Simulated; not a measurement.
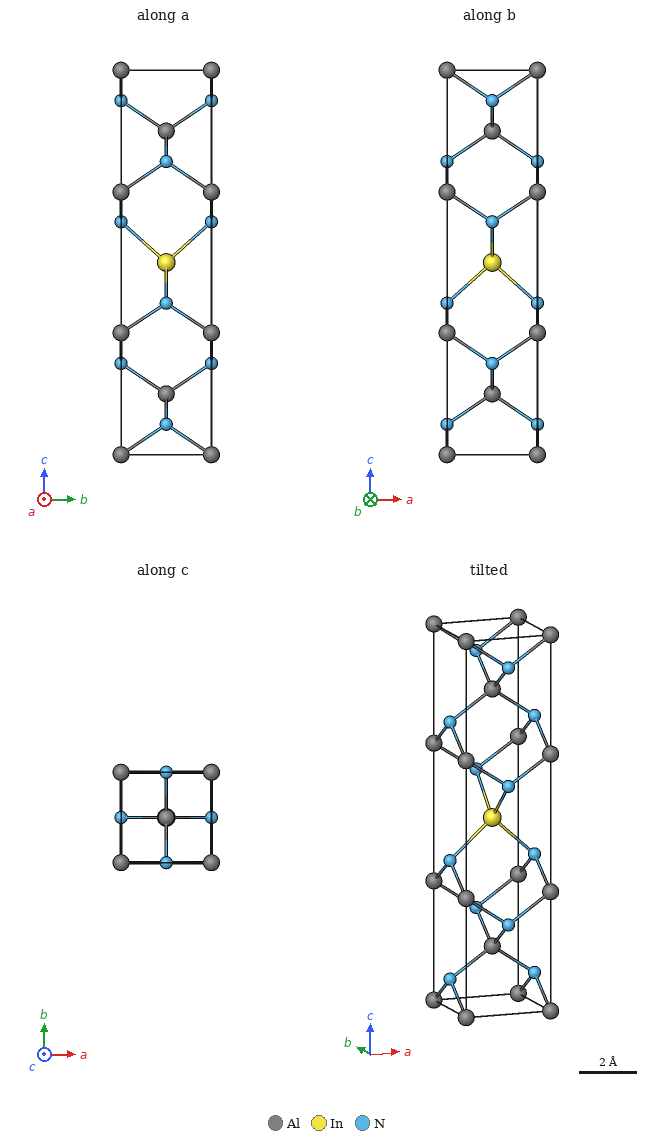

Shown here is a ball-and-stick view of the crystal, taken along the a axis, along the b axis, along the c axis and slightly off an axis. The outline marks the conventional unit cell.

Lattice parameters: a = 3.1848 Å, b = 3.1848 Å, c = 13.5453 Å, α = 90.000°, β = 90.000°, γ = 90.000°.

Q: Give the structure in the form of a CIF with its space group and independent sites, with free fractional coordinates to two decimals.

A:
```cif
data_structure
_symmetry_space_group_name_H-M 'P -4 m 2'
_symmetry_Int_Tables_number 115
_cell_length_a 3.1848
_cell_length_b 3.1848
_cell_length_c 13.5453
_cell_angle_alpha 90.000
_cell_angle_beta 90.000
_cell_angle_gamma 90.000
_cell_volume 137.39
loop_
_atom_site_label
_atom_site_type_symbol
_atom_site_symmetry_multiplicity
_atom_site_Wyckoff_symbol
_atom_site_fract_x
_atom_site_fract_y
_atom_site_fract_z
_atom_site_occupancy
Al1 Al 2 f 0.50 0.50 0.84 1
Al2 Al 1 a 0.00 0.00 0.00 1
Al3 Al 2 e 0.00 0.00 0.32 1
In1 In 1 c 0.50 0.50 0.50 1
N1 N 2 g 0.00 0.50 0.08 1
N2 N 2 g 0.50 0.00 0.24 1
N3 N 2 g 0.00 0.50 0.39 1
```

The structure comes from a structure type filled with these elements by a generator (whether the compound takes this form wasn't checked). Earlier steps of the study, as a rule a relaxation of our own, may have changed the cell and positions, so they can lie some per cent off the listed ones. It went into a calculation with the program.

The PBE phonon run behind this took 11 min on 4 threads of Intel Xeon Platinum 8259CL (Skylake/Cascade Lake), with a peak memory of 2 GiB. The command was `dft run input.yaml --threads 4 --pin off --max-ram 8192MiB --backend cpu --events-out ev --progress --plain --runs-dir out`. The host was shared, so the time is rough. The program was a development build.
